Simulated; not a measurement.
W (P6/mmm, No. 191): the geometry given to an electronic-structure calculation, possibly off equilibrium; the starting structure was generated, so it need not be a known form of this composition.

Space group P6/mmm (No. 191). a = 4.701 Å, b = 4.701 Å, c = 2.618 Å, α = 90.00°, β = 90.00°, γ = 120.00°
| atom | site | symmetry | x | y | z |
| --- | --- | --- | --- | --- | --- |
| W | 1a | 6/mmm | 0.0000 | 0.0000 | 0.0000 |
| W | 2d | -6m2 | 0.3333 | 0.6667 | 0.5000 |

Q: What will a projected-potential map along [210] show? Computed as the sum of neutral-atom potentials (tabulated electron scattering factors, B = 0.5 Å²) projected along the beam and smoothed by 0.25 Å; brighter is more positive. The display is stretched by a gamma of 0.7; percentages refer to the linear signal.

A: The columns repeat on a rectangular net of 2.35 × 2.62 Å (plane group p2mm). The brightest columns hold 2 W per repeat; in falling brightness follow 1 W (about 50 %). Brightness is counted from the darkest point of the image. The closest visible columns (W and W) are 1.31 Å apart in projection. Along the beam the structure repeats every 8.14 Å (by the cell; the image doesn't show it).

| column | atoms along the beam per repeat | peak brightness |
| --- | --- | --- |
| W | 2 W | 100 % |
| W | 1 W | 50 % |

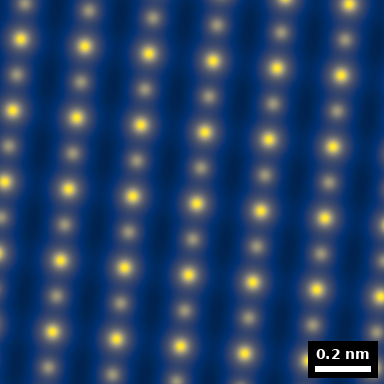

The simulated image.

Timing: the calculation behind this (3 atoms in its input) took 3.4 s (wall time) on 2 threads of Arm Neoverse V1. The host was shared, so the time is rough. The program was a development build.
